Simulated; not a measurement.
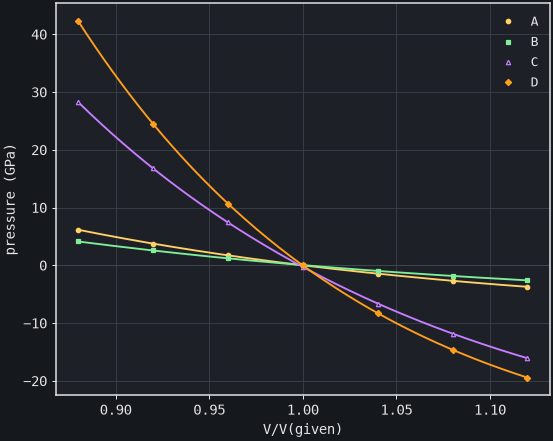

The plot gives the computed pressure against V/V(given), with one curve for each element, for La, Pt, V and Y (all in space group P6/mmm (No. 191)). The labels are replaced by letters.

Calculation: plane-wave DFT, scalar-relativistic PAW made under PBE with cores redone for the functional, no dispersion; the given relaxed cell is scaled uniformly, energy at zero smearing counts from the unscaled cell, pressure at the given Fermi-Dirac smearing is positive in compression. Level: PBE, spin-polarised.

wave cutoff 420 eV; smearing width 0.05 eV.

> Which letter stands for which compound?

A: Y; B: La; C: V; D: Pt.

Caveats: search for a lower magnetic state is off.

Run times: 28 timed runs behind this (PBE equation of state) took 5.1 to 26 s of wall time each (median 14 s), on 2 threads of various Arm Neoverse and Intel Xeon processors. Shared hosts; development build.
